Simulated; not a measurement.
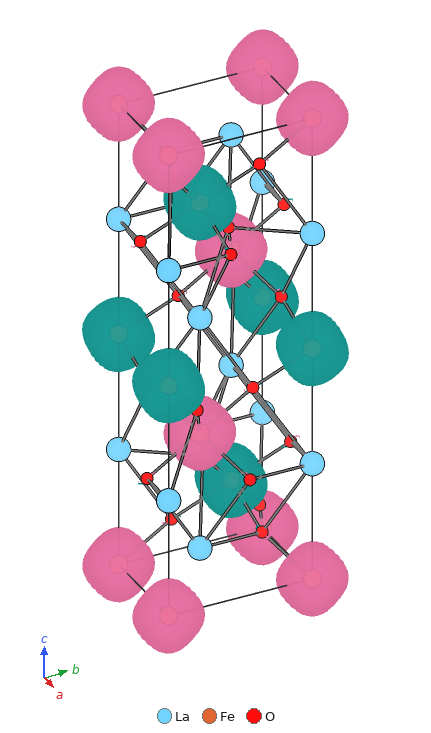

Figure. LaFeO3. Isosurfaces of the spin density (up minus down) at +0.1 (teal) and −0.1 e/Å³ (pink), seen slightly off an axis. Sticks mark near contacts.

Space group R-3c; a generated structure, not necessarily the stable one; changed on purpose from its base cell (volume × 0.88, shape and atoms relaxed); computed pressure about 27 GPa in this cell; spin-polarised.

All numbers below come from DFT PBE, scalar-relativistic, plane waves, PAW.

```
CELL_PARAMETERS angstrom
5.40693 0.00000 0.00000
-2.70347 4.68254 0.00000
0.00000 0.00000 12.83082
ATOMIC_POSITIONS crystal
La 0.00000 0.00000 0.25000
La 0.66667 0.33333 0.58333
La 0.33333 0.66667 0.91667
La 0.66667 0.33333 0.08333
La 0.33333 0.66667 0.41667
La 0.00000 0.00000 0.75000
Fe 0.33333 0.66667 0.16667
Fe 0.00000 0.00000 0.50000
Fe 0.66667 0.33333 0.83333
Fe 0.00000 0.00000 0.00000
Fe 0.66667 0.33333 0.33333
Fe 0.33333 0.66667 0.66667
O 0.00000 0.56671 0.25000
O 0.66667 0.90005 0.58333
O 0.33333 0.23338 0.91667
O 0.66667 0.76662 0.08333
O 0.33333 0.09995 0.41667
O 0.00000 0.43329 0.75000
O 0.56671 0.00000 0.25000
O 0.23338 0.33333 0.58333
O 0.90005 0.66667 0.91667
O 0.09995 0.33333 0.08333
O 0.76662 0.66667 0.41667
O 0.43329 0.00000 0.75000
O 0.23338 0.90005 0.08333
O 0.90005 0.23338 0.41667
O 0.56671 0.56671 0.75000
O 0.43329 0.43329 0.25000
O 0.09995 0.76662 0.58333
O 0.76662 0.09995 0.91667
```

**Where is the spin, and how is it ordered?**

The largest spin moments sit on Fe: +3.3 μB (×3) and −3.3 μB (×3) in one cell of 30 atoms: antiferromagnetic in this solution, which needn't be the ground state, with every nearest magnetic neighbour opposed. The cell of the calculation (10 atoms) carries 0.0 μB of net spin moment.

The PBE fixed-volume relaxation behind this (10 atoms in its input) needed 3.4 min on one thread of Arm Neoverse V1, with a peak memory of 0.72 GiB. The command was `dft run input.yaml --threads 1 --pin off --max-ram 2560MiB --backend cpu --events-out ev --progress --plain --runs-dir out`. The host was shared, and the program was a development build.
